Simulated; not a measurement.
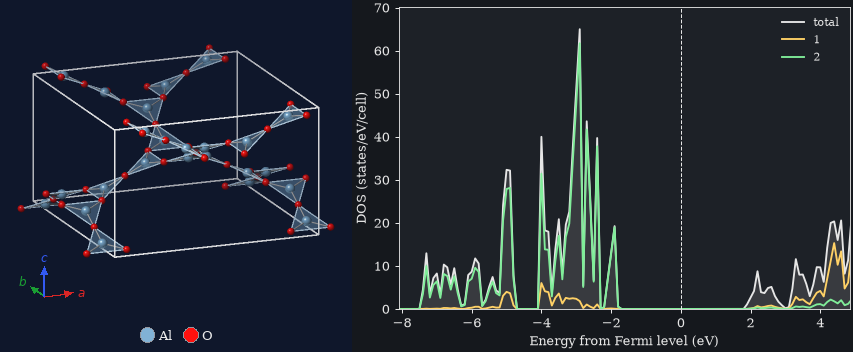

Density of states, beside the structure. Energies are counted from the Fermi level. The partial curves are projected on Löwdin-orthogonalised atomic shells.

Calculation on Al2O3, space group I4_1/amd (No. 141), 20 atoms in the cell.

DFT PBE, scalar-relativistic, plane waves, PAW, no spin polarisation, 4×4×4 k mesh.

### The numbered curves are projections. Which is which? The candidates: Al 3p, O 2p.

1 is Al 3p; 2 is O 2p.

### Metal or insulator, going by the density of states?

There is a gap; over the k points computed it is 3.68 eV.

The structure is an invented one, so it need not be a known or stable phase.

The PBE single point behind this (20 atoms in its input) took 2.8 min of wall time on one thread of AMD EPYC 9R45 (Zen 5), with a peak memory of 2.3 GiB. The host was shared, and the program was a development build.
